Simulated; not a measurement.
Run report: AlIn$_{3}$As$_{4}$, single-point calculation (part 1 of 2)

- system: AlIn$_{3}$As$_{4}$ (8 atoms in the cell)
- method: DFT, HSE06, plane waves, PAW, no spin polarisation (unnamed code)

The structure was built on a prototype by a generator; it need not be a known phase. The geometry comes from this level: r2SCAN. Figures and captions count atoms from 1; the log counts them from 0 in places.

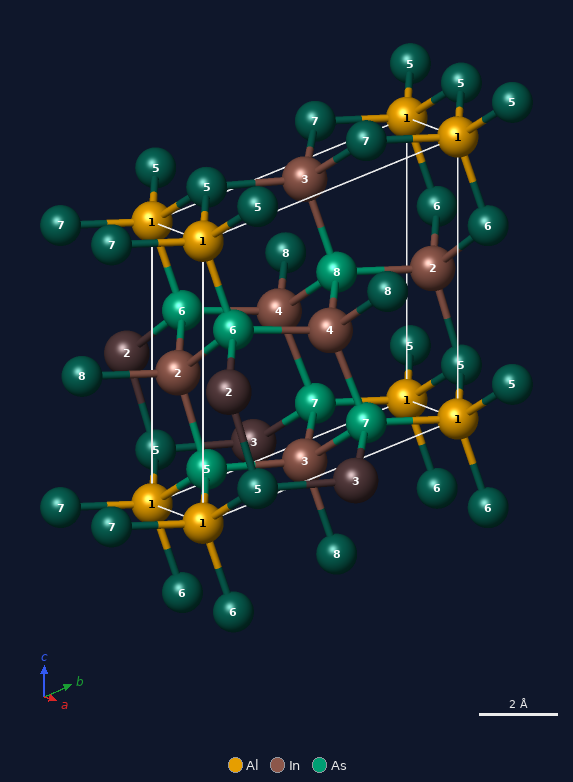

Figure 1. The structure as given in the input (ball-and-stick view of the cell of the calculation, seen slightly off an axis; neighbours outside the cell are drawn fainter; atoms are numbered from 1 in the order of the input). An atom can appear more than once, as a periodic image. Near neighbours in the periodic cell (some may lie outside the picture): Al has 4 As at 2.49 to 2.53 Å; In has 4 As at 2.60 to 2.66 Å; As has 2 Al at 2.53 Å and 2 In at 2.66 Å; As has 1 Al at 2.49 Å and 3 In at 2.63 to 2.64 Å; As has 4 In at 2.60 to 2.61 Å.

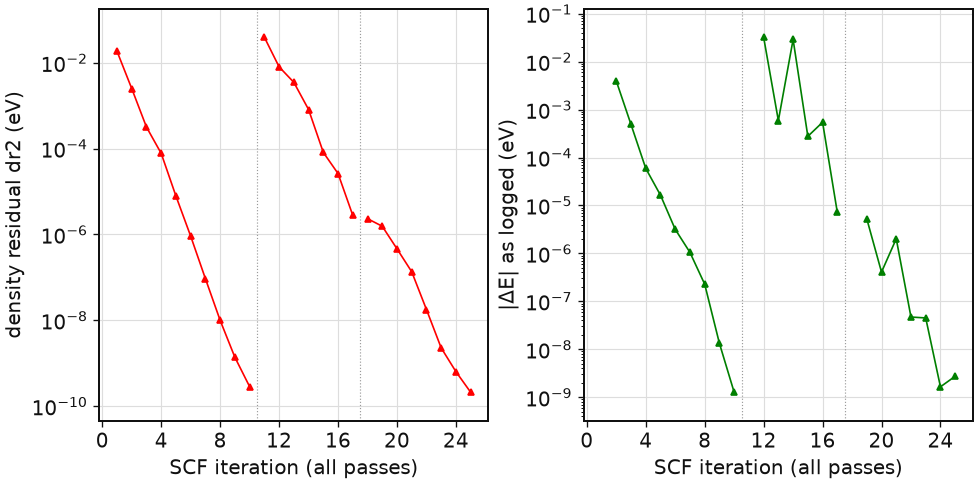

Figure 2. Convergence of the self-consistent field: density residual dr2 and size of the energy change against the SCF iteration. The run starts with a semilocal functional; after that each stretch between dotted lines is one SCF of the hybrid functional between two exact rebuilds of the exchange operator by the outer loop. Early passes are stopped at a loose threshold. The passes take 10, 7 and 8 iterations.

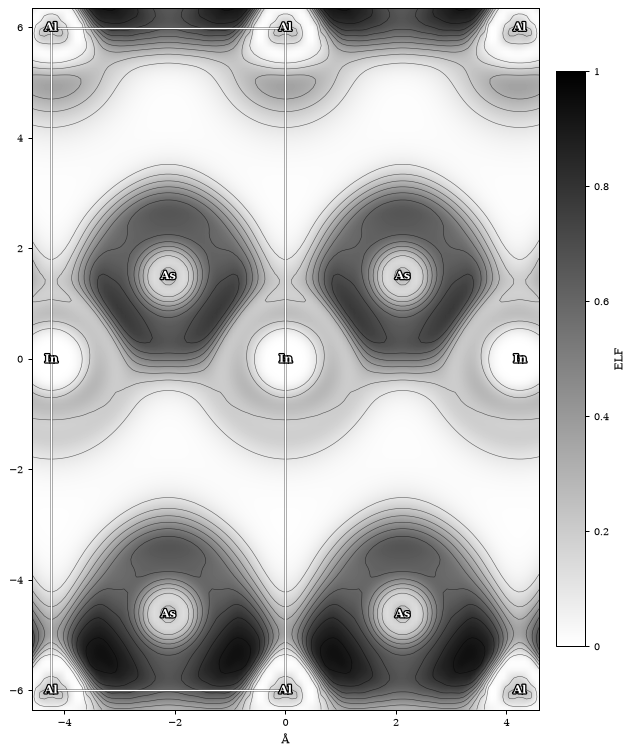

Figure 3. ELF on the (010) plane of the conventional cell. The section cuts through Al, In and As sites. In a PAW calculation such maps are meaningful between the atoms, not at the nuclei.

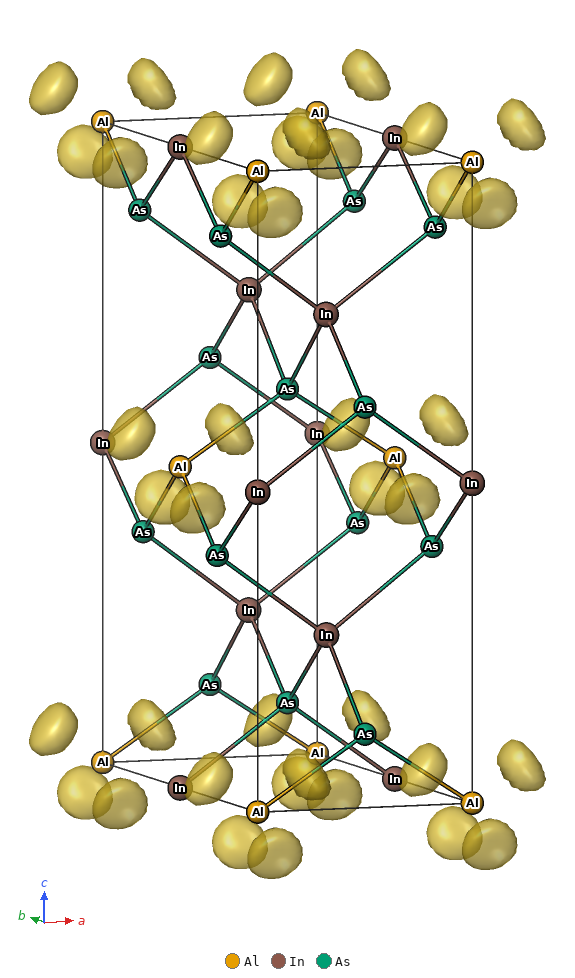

Figure 4. Isosurface of the ELF at 0.85 (yellow), seen slightly off an axis. Only the valence region is drawn (cores and ρ < 0.01 e/Å³ removed). Sticks mark near contacts. The outline is the cell set on symmetry axes. In–As (2.60 Å): the ELF peaks at about 0.75 between the atoms (a shared electron pair).

These pictures come from the run below.

## Input
```yaml
crystal:
  lattice:
    - [4.2413568333, 0.0, 0.0]
    - [0.0, 4.2417924483, 5.9964621524]
    - [0.0, -4.2417924483, 5.9964621524]
  atoms:
    - { symbol: Al, position: [0.0, 0.0001324616, 0.0001324616] }
    - { symbol: In, position: [0.5, 0.0013647871, 0.4988904923] }
    - { symbol: In, position: [0.5, 0.4988904923, 0.0013647871] }
    - { symbol: In, position: [0.0, 0.4991827802, 0.4991827802] }
    - { symbol: As, position: [0.5, 0.1146539972, 0.1146539972] }
    - { symbol: As, position: [0.0, 0.1195718004, 0.6412019023] }
    - { symbol: As, position: [0.0, 0.6412019023, 0.1195718004] }
    - { symbol: As, position: [0.5, 0.625001779, 0.625001779] }
kpoints:
  mp_grid: { grid: [4, 2, 2] }
  band_path:
    path:
      - [0.0, 0.0, 0.0]
      - [0.0, 0.5, 0.5]
      - [0.0, 0.6249024961, 0.3750975039]
      - [0.0, 0.3750975039, -0.3750975039]
      - [0.5, 0.0, 0.0]
      - [0.5, 0.3750975039, -0.3750975039]
      - [0.5, 0.6249024961, 0.3750975039]
      - [0.5, 0.5, 0.5]
      - [0.0, 0.5, 0.0]
    npoints: 1
hamiltonian:
  xc: hse06
scf:
  occupations: { method: fermi_dirac, width: 0.02 }
  n_extra_bands: 6
output:
  forces: true
  stress: true
  eigenvalues: true
  write_density: true
  write_potential: true
  elf: true
  volumetric_format: npy
```

Launched with:
```bash
dft run input.yaml --threads 4 --pin off --max-ram 6451MiB --backend cpu --events-out ev --progress --plain --runs-dir out
```

## Log
```
Warning: output.stress: scf.convergence.dr2_threshold = 1e-7 eV (the SCF's general default) is looser than the 8e-10 eV advised for a printed stress (1e-10 eV for each atom of the cell: 8). What an SCF threshold leaves in a stress goes as its square root, and in the free energy as the threshold itself, and one threshold admits the most on a small cell: of the crystals measured, under no hybrid functional and no lock of the moments, on runs that ended without the residual-converged pass, on stresses that held no estimate of that error, the worst erred by over 100 MPa in a component at 1e-7 eV an atom and by under 5 at 1e-10. Set scf.convergence.dr2_threshold to 8e-10 eV or tighter. The threshold is an SCF's pass mark: one that does not reach it within its budget of iterations ends unconverged, or closes short of it on a stop that the run arms, and scf.convergence.dr2_threshold's page says what that costs each kind of run
Warning: output.stress: scf.exx.energy_threshold = 1e-6 eV is looser than the 8e-8 eV advised for a stress under a hybrid functional (1e-8 eV for each atom of the cell: 8). Every SCF of the exchange loop can meet its threshold on dr2 while the loop round them stops early: no threshold on dr2 bounds what that leaves in the stress. Set scf.exx.energy_threshold to 8e-8 eV or tighter. The threshold is the loop's pass mark: a loop that does not reach it within its budget of cycles ends unconverged, and scf.exx.energy_threshold's page has the law
scf.n_extra_bands = 6 over 51 filled bands (N_el = 102.0): the run solves 57 bands
Engine: dft, aarch64-unknown-linux-gnu
Pseudopotentials: kind: paw
Pseudopotential: Al, paw, valence charge 3, recommended cutoff 420 eV (normal), Al.paw
Pseudopotential: In, paw, valence charge 13, recommended cutoff 420 eV (normal), In.paw
Pseudopotential: As, paw, valence charge 15, recommended cutoff 420 eV (normal), As.paw
Functional definition: HSE06
  parameter a = 0.25
  parameter omega = 0.11/bohr
  exchange = pbe_x - a*pbe_x_sr(omega) + a*exact_x_sr(omega)
  correlation = pbe_c
Crystal: 8 atoms, lattice volume = 215.764 Å³
Basis set: ecut = 420 eV, 4213 PW (Γ), exchange–correlation on 60×100×100 points (8 copies of the dense FFT grid, shifted against one another)
Bands: 57, of which v1, the nominal top of the filled ones, is band 51 counted from 1 (50 counted from 0)
Symmetry: 4 space group operations
Space group: Amm2 (ITA 38), of the structure as read, at distance tolerance 6.0e-5 Å
k-points: 9 of 16
Non-local potential: Al, projectors of the file, l = 0: 2, l = 1: 2, l = 2: 1
Non-local potential: In, projectors of the file, l = 0: 2, l = 1: 2, l = 2: 2, l = 3: 2
Non-local potential: As, projectors of the file, l = 0: 2, l = 1: 2, l = 2: 3, l = 3: 1
PAW form: soft (Blöchl's): semilocal exchange-correlation on the pseudo side does not see the compensation charge
PAW frozen core: Al, regenerated for the run's functional, and the local potential with it (the file was generated under x = pbe(κ = 0.804, μ = 0.2195149727645171), c = pbe(β = 0.06672455060314922))
PAW frozen core: In, regenerated for the run's functional, and the local potential with it (the file was generated under x = pbe(κ = 0.804, μ = 0.2195149727645171), c = pbe(β = 0.06672455060314922))
PAW frozen core: As, regenerated for the run's functional, and the local potential with it (the file was generated under x = pbe(κ = 0.804, μ = 0.2195149727645171), c = pbe(β = 0.06672455060314922))
PAW one-centre angular grid: Al, 110 points (default); XC on 64 Gauss nodes
PAW one-centre angular grid: In, 590 points (default); XC on 64 Gauss nodes
PAW one-centre angular grid: As, 590 points (default); XC on 64 Gauss nodes
Initial density: superposition of atomic densities (neutral atoms: chi_scale 0, normalization atom), corrected by the library's trained network
Initial wavefunctions: pseudopotential atomic-orbital guess
Functional: x = pbe(κ = 0.804, μ = 0.2195149727645171), c = pbe(β = 0.06672455060314922), warm-up for x = pbe(κ = 0.804, μ = 0.2195149727645171) + 0.25 (exact − pbe) at short range (hse, ω = 0.20786987370883472 Å⁻¹), c = pbe(β = 0.06672455060314922); HSE06 as pw.x's `hse` composes it (authors' and Libxc's form: `xc: wpbeh`)
SCF iter   1: F=—  HF=-36757.569195 eV  |F-HF|=—  |Δ(HF+E_count)|=         —  Δρ=1.96e-3  dr2=1.85e-2  ethr=1.77e-3  ⟨swp⟩=9.3  Hψ=2157  notcnv=0
preconditioner: auto → none  [insulator: Δε(μ)=0.100 eV  Ē_g=12.179 eV  σ=0.020 eV  W_gap=0.85  n_scr=56 (ndim 8)  ℏωp=19.9 eV  f_vac=0.080  D(μ)=0.89/eV (n_scr^D=0)]
SCF iter   2: F=—  HF=-36757.565248 eV  |F-HF|=—  |Δ(HF+E_count)|=   3.95e-3  Δρ=6.63e-4  dr2=2.50e-3  ethr=1.81e-5  ⟨swp⟩=6.1  Hψ=1662  notcnv=0  defer=14
SCF iter   3: F=—  HF=-36757.564759 eV  |F-HF|=—  |Δ(HF+E_count)|=   4.89e-4  Δρ=3.06e-4  dr2=3.17e-4  ethr=2.45e-6  ⟨swp⟩=5.1  Hψ=1458  notcnv=0  defer=3
SCF iter   4: F=—  HF=-36757.564818 eV  |F-HF|=—  |Δ(HF+E_count)|=   5.94e-5  Δρ=1.37e-4  dr2=7.71e-5  ethr=3.11e-7  ⟨swp⟩=4.2  Hψ=1314  notcnv=0  defer=2
iter 5 solved again at ethr=6.84e-9 eV; its pass at ethr=7.56e-8 eV (dr2=6.97e-6 eV) is discarded
SCF iter   5: F=—  HF=-36757.564835 eV  |F-HF|=—  |Δ(HF+E_count)|=   1.64e-5  Δρ=4.78e-5  dr2=7.82e-6  ethr=6.84e-9  ⟨swp⟩=4.0  Hψ=2358  notcnv=0
eigensolver tolerance schedule calibrated: the retry pair's looser diagonalisation under-reported the residual by θ = 0.11 (0.10/decade); ethr = c·dr2/N_el runs at the constant in force after the calibration composes with the one it found (an armed cap, an earlier calibration), c = 9.2e-2
SCF iter   6: F=—  HF=-36757.564838 eV  |F-HF|=—  |Δ(HF+E_count)|=   3.18e-6  Δρ=2.10e-5  dr2=9.09e-7  ethr=6.84e-9  ⟨swp⟩=4.2  Hψ=1182  notcnv=0
SCF iter   7: F=—  HF=-36757.564839 eV  |F-HF|=—  |Δ(HF+E_count)|=   1.05e-6  Δρ=7.84e-6  dr2=9.30e-8  ethr=8.24e-10  ⟨swp⟩=4.0  Hψ=1279  notcnv=0
SCF iter   8: F=—  HF=-36757.564839 eV  |F-HF|=—  |Δ(HF+E_count)|=   2.28e-7  Δρ=2.08e-6  dr2=9.93e-9  ethr=8.43e-11  ⟨swp⟩=4.1  Hψ=1402  notcnv=0
SCF iter   9: F=—  HF=-36757.564839 eV  |F-HF|=—  |Δ(HF+E_count)|=   1.33e-8  Δρ=6.62e-7  dr2=1.37e-9  ethr=9.00e-12  ⟨swp⟩=4.3  Hψ=1345  notcnv=0
SCF iter  10: F=-36757.564839 eV  HF=-36757.564839 eV  |F-HF|=5.09e-11  |Δ(HF+E_count)|=   1.27e-9  Δρ=2.45e-7  dr2=2.84e-10  ethr=1.24e-12  ⟨swp⟩=4.8  Hψ=1388  notcnv=0
SCF 1 converged in 10 iterations: F = -36757.564839 eV  dr2 = 2.84e-10
  greatest PAW one-centre occupation: 0.999 electrons in one spin orbital (limit 2), on the As atom at site 6 (counted from 0), in its partial waves of l = 2
Initial density: handed on by an earlier stage of this run
Initial wavefunctions: those handed on with the density
Functional: x = pbe(κ = 0.804, μ = 0.2195149727645171) + 0.25 (exact − pbe) at short range (hse, ω = 0.20786987370883472 Å⁻¹), c = pbe(β = 0.06672455060314922); HSE06 as pw.x's `hse` composes it (authors' and Libxc's form: `xc: wpbeh`)
Exchange kernel: α = 0.2500, screened, ω = 0.2079 Å⁻¹, Wigner–Seitz truncation, v(0) = 1028.5875 eV·Å³, q-mesh 4×2×2, nearest image of the exchange supercell L = 14.69 Å, pair-density grid 20×32×32, without the augmentation charges, whose exchange is taken in its separable form by FFT convolution over the k-point mesh (sized by the pseudopotential files, 30×48×48 at the most), smooth part of the exact exchange by density-matrix convolution
Frozen-core exchange: fock
iter 1 solved again at ethr=2.55e-5 eV; its pass at ethr=1.00e-1 eV (dr2=2.81e-2 eV) is discarded
```

Run time: the HSE06 single point behind this (8 atoms in its input) took 1.7 min on 4 threads of Arm Neoverse V2, with a peak memory of 2.5 GiB. The host was shared, and the unnamed code was a development build.
